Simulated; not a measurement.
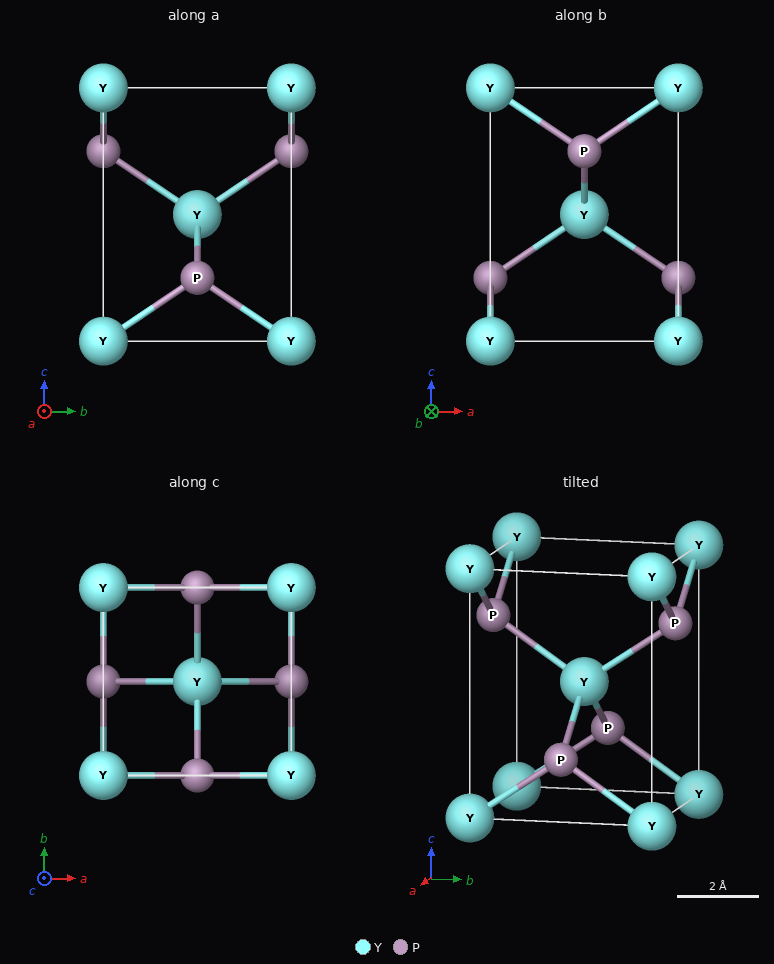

The image is a ball-and-stick drawing of a crystal, viewed along the a axis, along the b axis, along the c axis and slightly off an axis. The edges of the conventional unit cell are marked.

Lattice parameters: a = 4.6677 Å, b = 4.6677 Å, c = 6.2898 Å, α = 90.000°, β = 90.000°, γ = 90.000°.

**Convert the drawing into a CIF with its space group and independent sites.**

```cif
data_structure
_symmetry_space_group_name_H-M 'I -4 m 2'
_symmetry_Int_Tables_number 119
_cell_length_a 4.6677
_cell_length_b 4.6677
_cell_length_c 6.2898
_cell_angle_alpha 90.000
_cell_angle_beta 90.000
_cell_angle_gamma 90.000
_cell_volume 137.04
loop_
_atom_site_label
_atom_site_type_symbol
_atom_site_symmetry_multiplicity
_atom_site_Wyckoff_symbol
_atom_site_fract_x
_atom_site_fract_y
_atom_site_fract_z
_atom_site_occupancy
Y1 Y 2 a 0.0000 0.0000 0.0000 1
P1 P 2 c 0.5000 0.0000 0.7500 1
```

It goes back to a structure type filled with these elements by a generator (whether the compound takes this form wasn't checked). The cell was then strained or its atoms displaced on purpose. An electronic-structure calculation with the program was run on it.

At this level of theory the cell isn't at rest (stretched, at -5 GPa), so its distances can differ from those at equilibrium, the more so the softer the solid.

Time and hardware: the r2SCAN single point behind this (2 atoms in its input) took 4.3 s on 4 threads (processor not recorded). The program was a development build.
